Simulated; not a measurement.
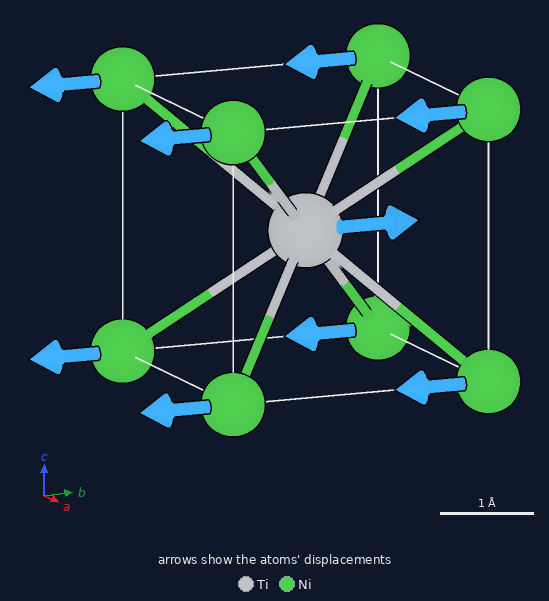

The lowest optical mode of crystalline TiNi (a generated structure), space group Pm-3m (No. 221), at the zone centre. Displacements are drawn as blue arrows; their common scale and sign are arbitrary. The picture is a ball-and-stick view of the cell of the calculation, seen slightly off an axis.

Computed with DFT PBE, scalar-relativistic, plane waves, PAW.

The input:
```yaml
crystal:
  lattice:
    - [3.0142713549, 0.0, 0.0]
    - [0.0, 3.0142713549, 0.0]
    - [0.0, 0.0, 3.0143469028]
  atoms:
    - { symbol: Ti, position: [0.5, 0.5, 0.5] }
    - { symbol: Ni, position: [0.0, 0.0, 0.0] }
basis:
  ecutwfc: 420
kpoints:
  mp_grid: { grid: [20, 20, 18] }
hamiltonian:
  xc: pbe
scf:
  occupations: { method: fermi_dirac, width: 0.15 }
output:
  eigenvalues: true
phonons:
  method: dfpt
  eigenvectors: true
```

Launched with:
```bash
dft run input.yaml --threads 1 --pin off --max-ram 2560MiB --backend cpu --events-out ev --progress --plain --runs-dir out
```

The frequencies depend somewhat on the k-mesh and the smearing.

Q: Is the structure stable against all modes at this point?

A: Yes: this softest mode has a real frequency, and so have all others here. That speaks for this wave vector alone: the rest of the zone isn't judged here. This is the T₁u mode (triply degenerate; one member of the set is drawn) at 195 cm⁻¹, the only optical level, infrared-active by symmetry. The Ti sublattice moves against the Ni sublattice, along b; the kinetic energy is shared as Ti 55 %, Ni 45 %. In this calculation the crystal has no gap, so free carriers would screen its infrared response.

Limits of the set-up: an element that often carries a moment was run without spin polarisation.

Timing: the PBE phonon run behind this needed 15 min of wall time on one thread of AMD EPYC (Zen 3), with a peak memory of 1.8 GiB. The host was shared, and the program was a development build.
